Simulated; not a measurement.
A series of calculations on ZrGeSe

### Relaxation

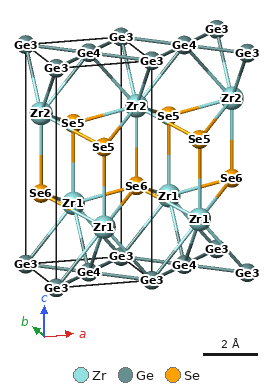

Starting structure of a crystal of ZrGeSe (built on the PbFCl type). Style: ball-and-stick. Shown: the cell of the calculation, repeated 2 × 1 × 1 with one cell outlined, slightly off an axis.

Case: volume × 1.040.

The calculation used DFT r2SCAN, scalar-relativistic, plane waves, PAW.

Input
```yaml
crystal:
  lattice:
    - [3.7621994237, 0.0, 0.0]
    - [0.0, 3.7621994237, 0.0]
    - [0.0, 0.0, 8.507678792]
  atoms:
    - { symbol: Zr, position: [0.5, 0.0, 0.2596895793] }
    - { symbol: Zr, position: [0.0, 0.5, 0.7403104207] }
    - { symbol: Ge, position: [0.0, 0.0, 0.0] }
    - { symbol: Ge, position: [0.5, 0.5, 0.0] }
    - { symbol: Se, position: [0.5, 0.0, 0.6239803567] }
    - { symbol: Se, position: [0.0, 0.5, 0.3760196433] }
basis:
  ecutwfc: 500
  ecutrho_ratio: 4
kpoints:
  mp_grid: { grid: [8, 8, 4] }
hamiltonian:
  xc: r2scan
scf:
  occupations: { method: gaussian, width: 0.05 }
output:
  forces: true
  stress: true
  eigenvalues: true
  write_density: true
  write_potential: true
  elf: true
  volumetric_format: npy
relax:
  f_tol: 0.01
  max_steps: 40
  cell: { stress_tol: 0.1, fix: [volume] }
```

Launched with:
```bash
dft run input.yaml --threads 4 --pin off --max-ram 7168MiB --backend cpu --events-out ev --progress --plain --runs-dir out
```

Question: What does the optimiser find from here?

Answer: The energy falls by 2.2 meV per cell of the calculation in 3 accepted moves (4 points after the start). The largest force component goes from 0.049 to 0.0085 eV/Å. Pressure: −4.05 GPa at the start and −3.77 GPa at the end. The SCF was repeated once at an unchanged geometry on a basis and grid sized afresh for the cell, which shifted the energy by less than 0.05 meV per cell of the calculation at most. The largest moves relative to the cell, 0.018 Å, are those of Se5 and Se6. Se5 goes along +c. Largest moves by element: Se 0.018 Å, Zr 0.017 Å. Ge stays in place. The drawn cell changes at constant volume: a = b 3.762 → 3.750 Å (−0.3 %), c 8.508 → 8.563 Å (+0.7 %). Among the contacts that change: Zr1–Se5 3.099 → 3.154 Å, Ge3–Ge4 2.660 → 2.652 Å, Zr1–Se6 2.838 → 2.832 Å, Zr1–Ge3 2.902 → 2.896 Å. The space group stays P4/nmm (No. 129).

Final geometry:

```
CELL_PARAMETERS angstrom
3.74993 0.00000 0.00000
0.00000 3.74993 0.00000
0.00000 0.00000 8.56344
ATOMIC_POSITIONS crystal
Zr 0.50000 0.00000 0.25768
Zr 0.00000 0.50000 0.74232
Ge 0.00000 0.00000 0.00000
Ge 0.50000 0.50000 0.00000
Se 0.50000 0.00000 0.62605
Se 0.00000 0.50000 0.37395
```

### Relaxation

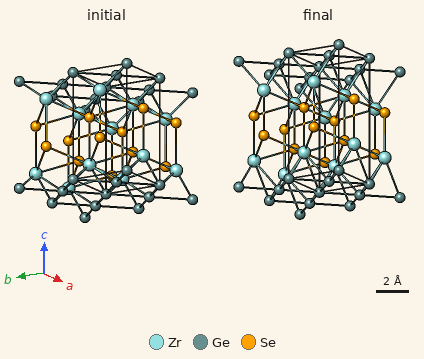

The structure of a crystal of ZrGeSe (built on the PbFCl type) (coarse preliminary run) before (left) and after (right) a relaxation, at one scale.

A ball-and-stick model of the cell of the calculation, repeated 2 × 2 × 1 with one cell outlined, seen from a free direction.

Method: DFT PBE, scalar-relativistic, plane waves, PAW.

Input
```yaml
crystal:
  lattice:
    - [4.0223305034, 0.0, 0.0]
    - [0.0, 4.0223305034, 0.0]
    - [0.0, 0.0, 7.0914371843]
  atoms:
    - { symbol: Zr, position: [0.5, 0.0, 0.2058] }
    - { symbol: Zr, position: [0.0, 0.5, 0.7942] }
    - { symbol: Ge, position: [0.0, 0.0, 0.0] }
    - { symbol: Ge, position: [0.5, 0.5, 0.0] }
    - { symbol: Se, position: [0.5, 0.0, 0.6497] }
    - { symbol: Se, position: [0.0, 0.5, 0.3503] }
basis:
  ecutwfc: 420
  ecutrho_ratio: 4
kpoints:
  mp_grid: { grid: [6, 6, 4] }
hamiltonian:
  xc: pbe
scf:
  occupations: { method: gaussian, width: 0.05 }
output:
  forces: true
  stress: true
  eigenvalues: true
relax:
  f_tol: 0.03
  max_steps: 60
  cell: { stress_tol: 0.3 }
```

Run as
```bash
dft run input.yaml --threads 4 --pin off --max-ram 7168MiB --backend cpu --events-out ev --progress --plain --runs-dir out
```

### What changed between the two?

The energy falls by 1009 meV per atom in 8 accepted moves (10 points after the start). The largest force component goes from 7.5 to 0.0026 eV/Å. Pressure: 19.38 GPa at the start and 0.04 GPa at the end. At 2 points the geometry stayed and the basis and grid were re-selected for the new cell (energy shift of 3.0 meV per atom at most each time). The largest moves relative to the cell, 0.48 Å, are those of Zr1 and Zr2. Zr1 goes along +c. Largest moves by element: Zr 0.48 Å, Se 0.24 Å. Ge stays in place. Cell: a = b 4.022 → 3.740 Å (−7.0 %), c 7.091 → 8.338 Å (+17.6 %). Volume +1.7 %. Among the contacts that change: Zr1–Ge3 2.485 → 2.883 Å, Zr1–Se6 3.023 → 2.815 Å, Ge3–Ge4 2.844 → 2.645 Å, Zr1–Se5 3.148 → 2.986 Å. The space group stays P4/nmm (No. 129). The run took 33 s on 4 threads of Arm Neoverse V2 (shared host), peak memory 0.57 GiB.

### A change

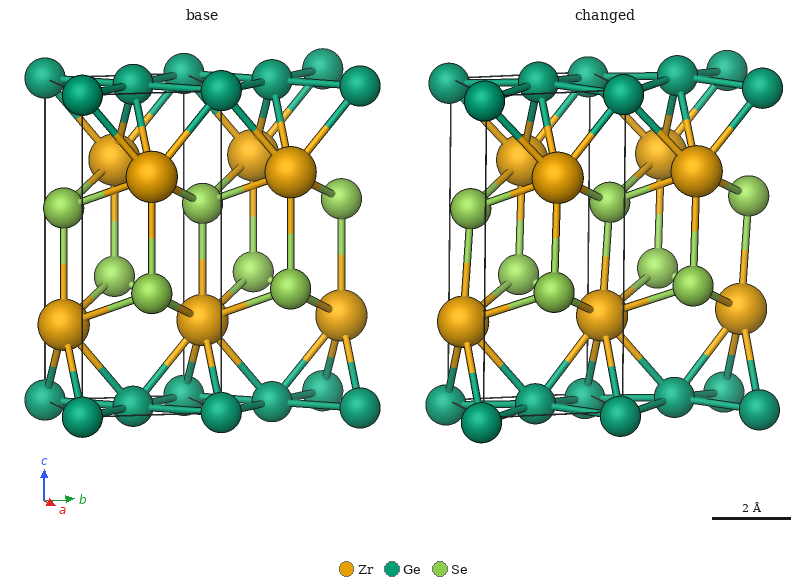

Left: solid ZrGeSe (built on the PbFCl type). Right: the same structure after one change, at the same scale. Style: ball-and-stick. Shown: the cell of the calculation, repeated 1 × 2 × 1 with one cell outlined, slightly off an axis.

These are results of DFT r2SCAN, scalar-relativistic, plane waves, PAW, not measurements. Settings: plane-wave cutoff 500 eV; k-point mesh 8 × 8 × 4; occupations gaussian; smearing width 0.05 eV; no spin polarisation.

### Which change leads from the left to the right?

The cell is strained by +1.6 % along [1 −3 −1], −1.1 % along [−1 3 −2], −1.9 % along [3 1 0] (volume −1.4 %) and atoms are displaced by up to 0.14 Å (root mean square over those that move 0.11 Å) relative to the cell. No relaxation follows.

### And its effect?

The energy rises by 55.6 meV per atom. The pressure goes from 0.0 to 2.3 GPa. The principal stresses (compression positive) are 5.9 GPa along [3 2 0], 1.6 GPa along [2 −3 1], −0.8 GPa roughly along [1 −1 −1]. The largest forces, 1.4 eV/Å, act on Zr and Ge. The forces mostly point back along the displacements (cosine −0.87). Some distances before and after: Ge–Zr 2.869 → 2.745 to 3.036 Å, Se–Zr 2.803 → 2.669 to 2.897 Å, Ge–Ge 2.628 → 2.499 to 2.698 Å, Se–Zr 3.038 → 2.949 to 2.973 Å. The space group (tolerance 0.01 Å) goes from P4/nmm (No. 129) to P1 (No. 1).
